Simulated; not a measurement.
# What a change does: band-structure calculation on In2SbAs

System: In2SbAs (P-4m2, 4 atoms in the cell).
Method of the first run: DFT, PBE, plane waves, PAW, no spin polarisation.

The structure was built on a prototype by a generator; it need not be a known phase. The geometry comes from this level: r2SCAN (a point of a series of strains). Text and figures count atoms from 1; the logs count them from 0 in places.

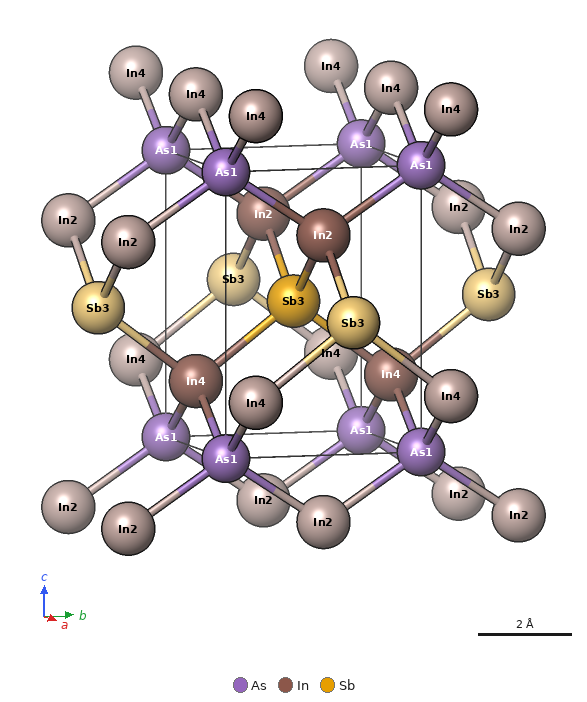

**Figure 1.** The structure (ball-and-stick view of the cell of the calculation, seen slightly off an axis; neighbours outside the cell are drawn fainter; atoms are numbered from 1 in the order of the input). Near neighbours in the crystal (not all of them lie inside the picture): As has 4 In at 2.64 Å; In has 2 As at 2.64 Å and 2 Sb at 2.76 Å; Sb has 4 In at 2.76 Å.

**The input, the first run**
```yaml
crystal:
  lattice:
    - [4.4129407548, 0.0, 0.0]
    - [0.0, 4.4129407548, 0.0]
    - [0.0, 0.0, 6.2349580202]
  atoms:
    - { symbol: As, position: [0.0, 0.0, 0.0] }
    - { symbol: In, position: [0.0, 0.5, 0.7672053448] }
    - { symbol: Sb, position: [0.5, 0.5, 0.5] }
    - { symbol: In, position: [0.5, 0.0, 0.2327946552] }
kpoints:
  mp_grid: { grid: [6, 6, 4] }
  band_path:
    path:
      - [0.0, 0.0, 0.0]
      - [0.0, 0.5, 0.0]
      - [0.5, 0.5, 0.0]
      - [0.0, 0.0, 0.5]
      - [0.0, 0.5, 0.5]
      - [0.5, 0.5, 0.5]
    npoints: 1
hamiltonian:
  xc: pbe
scf:
  occupations: { method: fermi_dirac, width: 0.02 }
  n_extra_bands: 5
output:
  forces: true
  stress: true
  eigenvalues: true
```

Hardware: 4 threads of an Arm (aarch64) CPU, shared host.

**Output, shortened to warnings, some set-up lines, iterations and results (the first run)**
```
Basis set: ecut = 420 eV, 2405 PW (Γ), exchange–correlation on 60×60×90 points (8 copies of the dense FFT grid, shifted against one another)
Symmetry: 8 space group operations
k-points: 30 of 144 (time reversal used)
Initial density: superposition of atomic densities (neutral atoms: chi_scale 0, normalization atom), corrected by the library's trained network
[...]
SCF iter   1: F=—  HF=-22536.836186 eV  |F-HF|=—  |Δ(HF+E_count)|=         —  Δρ=2.17e-3  dr2=1.27e-2  ethr=1.77e-3  ⟨swp⟩=7.5  Hψ=4366  notcnv=0
SCF iter   2: F=—  HF=-22536.830003 eV  |F-HF|=—  |Δ(HF+E_count)|=   6.18e-3  Δρ=1.05e-3  dr2=2.64e-3  ethr=2.26e-5  ⟨swp⟩=2.1  Hψ=1971  notcnv=0  defer=28
SCF iter   3: F=—  HF=-22536.829610 eV  |F-HF|=—  |Δ(HF+E_count)|=   3.93e-4  Δρ=3.49e-4  dr2=2.48e-4  ethr=4.71e-6  ⟨swp⟩=2.6  Hψ=1780  notcnv=0  defer=28
SCF iter   4: F=—  HF=-22536.829663 eV  |F-HF|=—  |Δ(HF+E_count)|=   5.34e-5  Δρ=1.67e-4  dr2=5.09e-5  ethr=4.42e-7  ⟨swp⟩=2.0  Hψ=1176  notcnv=0  defer=28
SCF iter   5: F=—  HF=-22536.829714 eV  |F-HF|=—  |Δ(HF+E_count)|=   5.12e-5  Δρ=4.90e-5  dr2=3.54e-6  ethr=9.09e-8  ⟨swp⟩=2.5  Hψ=1558  notcnv=0  defer=28
SCF iter   6: F=—  HF=-22536.829717 eV  |F-HF|=—  |Δ(HF+E_count)|=   2.72e-6  Δρ=1.81e-5  dr2=5.17e-7  ethr=6.31e-9  ⟨swp⟩=2.0  Hψ=1803  notcnv=0  defer=28
SCF iter   7: F=-22536.829717 eV  HF=-22536.829717 eV  |F-HF|=7.97e-8  |Δ(HF+E_count)|=   3.03e-7  Δρ=7.44e-6  dr2=5.11e-8  ethr=1.79e-10  ⟨swp⟩=9.3  Hψ=4747  notcnv=0
SCF 1 converged in 7 iterations: F = -22536.829717 eV  dr2 = 5.11e-8
NSCF: frozen V_eff on 6 k-points
SCF converged after 7 iterations
Free energy (F): -22536.829717 eV
Harris-Foulkes:  -22536.829717 eV  (|F-HF|=7.97e-8)
Internal energy: -22536.829255 eV  (E = F + TS)
E sigma→0 (E₀):  -22536.829486 eV
Entropy (-TS):   -0.000462 eV (-0.116 meV/atom)
Fermi energy:    7.849058 eV
--- Per-component energies (eV) ---
  E_band       = -564.853728
  E_kinetic    = 798.858138
  E_local      = -6469.718700  (includes V_loc(G=0)·N_el)
  E_nonlocal   = 426.940848
  E_hartree    = 2963.379810
  E_xc         = -648.821769
  E_vxc        = -374.964540  (∫ρ·V_xc dr)
  E_paw        = -14722.400638  (= ΣΔE_a)
  E_vpaw       = -872.742461  (= ΣTr[D̂ρ^β])
  E_aug_tail   = 0.000059  (compensation charges beyond the density's cutoff)
  E_ewald      = -4885.067002
  E_smearing   = -0.000462  (= −TS)
  E_closure    = 0.000000  (closes the sum)
  Σ components = -22536.829717   (vs F -22536.829717, Δ=0.00e0)
--- Forces (eV/Å), atoms counted from 1 ---
  atom   1  As     0.00000000     0.00000000     0.00000000
  atom   2  In    -0.00000000     0.00000000     0.01094110
  atom   3  Sb     0.00000000     0.00000000     0.00000000
  atom   4  In    -0.00000000     0.00000000    -0.01094110
  max |Σ_I F_I| component: 1.39e-17 eV/Å
--- Stress (GPa, compression-positive) ---
        4.265423       0.000000      -0.000000
        0.000000       4.265423       0.000000
       -0.000000       0.000000       4.233137
  P = ⅓ Tr σ = 4.2547 GPa (42.547 kbar)
```

For the second run the input was changed thus:
```diff
-  xc: pbe
+  xc: r2scan
```

Predict how the results change.

The total energies belong to different methods, so their difference says nothing on which is more stable or more accurate. A gap of 0.03 eV opens on the mesh, where the first run has none. The pressure goes from 4.25 to 2.54 GPa. The functional changes from PBE to r2SCAN. The number of SCF iterations is the same. The default cutoff goes from 420 to 500 eV with the change. The plane waves at Γ go from 2405 to 3043.

**Output, shortened to warnings, some set-up lines, iterations and results (the second run)**
```
Basis set: ecut = 500 eV, 3043 PW (Γ), exchange–correlation on 144×144×192 points (64 copies of the dense FFT grid, shifted against one another)
Symmetry: 8 space group operations
k-points: 30 of 144 (time reversal used)
Initial density: superposition of atomic densities (neutral atoms: chi_scale 0, normalization atom), corrected by the library's trained network
[...]
SCF iter   1: F=—  HF=-22588.447660 eV  |F-HF|=—  |Δ(HF+E_count)|=         —  Δρ=6.04e-3  dr2=2.62e-2  dr2_τ=1.59e-2  ethr=1.77e-3  ⟨swp⟩=8.1  Hψ=4664  notcnv=0
SCF iter   2: F=—  HF=-22588.463510 eV  |F-HF|=—  |Δ(HF+E_count)|=   1.58e-2  Δρ=2.46e-3  dr2=4.27e-3  dr2_τ=1.43e-4  ethr=4.67e-5  ⟨swp⟩=3.0  Hψ=2306  notcnv=0  defer=28
SCF iter   3: F=—  HF=-22588.463986 eV  |F-HF|=—  |Δ(HF+E_count)|=   4.76e-4  Δρ=8.15e-4  dr2=6.81e-4  dr2_τ=1.17e-5  ethr=7.62e-6  ⟨swp⟩=3.0  Hψ=1924  notcnv=0  defer=28
SCF iter   4: F=—  HF=-22588.464110 eV  |F-HF|=—  |Δ(HF+E_count)|=   1.24e-4  Δρ=1.96e-4  dr2=6.15e-5  dr2_τ=1.40e-6  ethr=1.22e-6  ⟨swp⟩=2.0  Hψ=1792  notcnv=0  defer=28
SCF iter   5: F=—  HF=-22588.464114 eV  |F-HF|=—  |Δ(HF+E_count)|=   3.84e-6  Δρ=6.38e-5  dr2=5.84e-6  dr2_τ=1.11e-7  ethr=1.10e-7  ⟨swp⟩=2.0  Hψ=1802  notcnv=0  defer=28
SCF iter   6: F=—  HF=-22588.464118 eV  |F-HF|=—  |Δ(HF+E_count)|=   3.82e-6  Δρ=1.43e-5  dr2=4.15e-7  dr2_τ=6.08e-9  ethr=1.04e-8  ⟨swp⟩=2.0  Hψ=1653  notcnv=0  defer=28
SCF iter   7: F=-22588.464118 eV  HF=-22588.464118 eV  |F-HF|=1.98e-8  |Δ(HF+E_count)|=   5.39e-8  Δρ=4.83e-6  dr2=3.43e-8  dr2_τ=7.21e-10  ethr=1.79e-10  ⟨swp⟩=10.0  Hψ=4596 …
SCF 1 converged in 7 iterations: F = -22588.464118 eV  dr2 = 3.43e-8
NSCF: frozen V_eff on 6 k-points
SCF converged after 7 iterations
Free energy (F): -22588.464118 eV
Harris-Foulkes:  -22588.464118 eV  (|F-HF|=1.98e-8)
Internal energy: -22588.463617 eV  (E = F + TS)
E sigma→0 (E₀):  -22588.463867 eV
Entropy (-TS):   -0.000501 eV (-0.125 meV/atom)
Fermi energy:    7.668914 eV
--- Per-component energies (eV) ---
  E_band       = -602.265325
  E_kinetic    = 797.483871
  E_local      = -6476.020078  (includes V_loc(G=0)·N_el)
  E_nonlocal   = 429.726453
  E_hartree    = 2969.028403
  E_xc         = -603.461341
  E_vxc        = -400.630802  (∫ρ·V_xc dr)
  E_paw        = -14821.133651  (= ΣΔE_a)
  E_vpaw       = -917.019674  (= ΣTr[D̂ρ^β])
  E_aug_tail   = 0.000008  (compensation charges beyond the density's cutoff)
  E_vtau       = 26.144208  (kinetic-family band-sum trace: ∫τ·v_τ [+ j·A + Jᵃ·Aᵃ] dr)
  E_ewald      = -4885.067002
  E_core_change = 0.979721  (= ΣΔE_core)
  E_smearing   = -0.000501  (= −TS)
  E_closure    = -0.000000  (closes the sum)
  Σ components = -22588.464118   (vs F -22588.464118, Δ=0.00e0)
--- Forces (eV/Å), atoms counted from 1 ---
  atom   1  As     0.00000000     0.00000000     0.00000000
  atom   2  In    -0.00000000     0.00000000    -0.00015010
  atom   3  Sb     0.00000000     0.00000000     0.00000000
  atom   4  In    -0.00000000     0.00000000     0.00015010
  max |Σ_I F_I| component: 2.60e-17 eV/Å
--- Stress (GPa, compression-positive) ---
        2.551887       0.000000      -0.000000
        0.000000       2.551887       0.000000
       -0.000000       0.000000       2.523812
  P = ⅓ Tr σ = 2.5425 GPa (25.425 kbar)
```

**The two runs side by side**

```tsv
quantity	the first run	the second run
outcome	converged	converged
free energy per atom (eV)	−5634.2074	−5647.1160
gap on the mesh (eV)	0.00	0.03
pressure (GPa)	4.25	2.54
largest force (eV/Å)	0.011	0.000
SCF iterations	7	7
irreducible k-points	30	30
plane waves at Γ	2405	3043
wall time (shared host)	8.7 s	20 s
```
